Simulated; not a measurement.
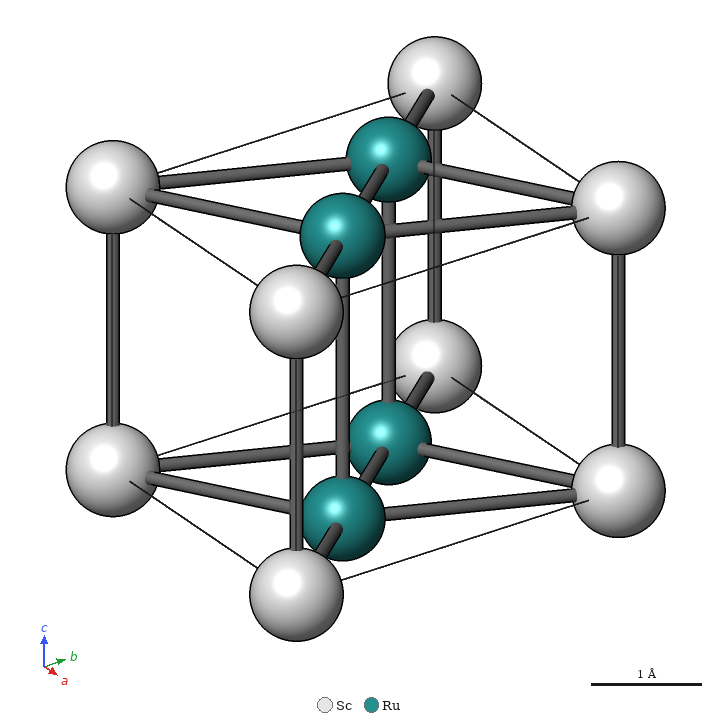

We look at a ball-and-stick model of the crystal slightly off an axis. The outline marks the conventional unit cell. Cell: a = 4.66 Å, b = 4.66 Å, c = 2.67 Å, α = 90.00°, β = 90.00°, γ = 120.00°.

It goes back to a random cell made by a generator, so it need not be a real form of the compound. Earlier steps of the study, as a rule a relaxation of our own, may have changed the cell and positions, so they can lie some per cent off the listed ones. It was the input of a calculation with the program.

### Explain the picture.

The formula is ScRu$_{2}$. Space group P6/mmm (No. 191), lattice primitive hexagonal. One cell contains 1 Sc, 2 Ru, 3 atoms in all. Sc is linked to six Ru and two Sc (about 2.7 Å to Ru, 2.7 Å to Sc). Around each Ru lie five Ru and three Sc (about 2.7 Å to Ru, 2.7 Å to Sc). The bonds build a three-dimensional framework.

Theory: DFT PBE, scalar-relativistic, plane waves, PAW. Numerical settings: E_cut = 420 eV, k-point mesh 12×12×18, Gaussian smearing of 0.1 eV, no spin polarisation.

### Does it come out as a metal, or with a gap?

No gap: in this calculation bands cross the Fermi level.

### Give the Bader charge of each element.

Sc +1.16 e; Ru -0.58 e.

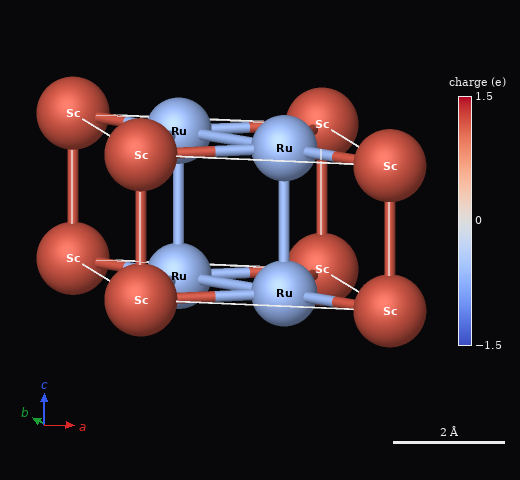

The atoms coloured by those charges. The run's cell of 3 atoms is drawn.

### Is this the optimised geometry for these settings?

Yes. All forces vanish to within 0.01 eV/Å. The pressure is 0.0 GPa, close to zero.

Cost: the PBE single point behind this (3 atoms in its input) needed 30 s on one thread of Intel Xeon Platinum 8488C (Sapphire Rapids), with a peak memory of 0.63 GiB. Command: `dft run input.yaml --threads 1 --pin off --max-ram 2560MiB --backend cpu --events-out ev --progress --plain --runs-dir out`. The host was shared, so the time is rough. The program was a development build.
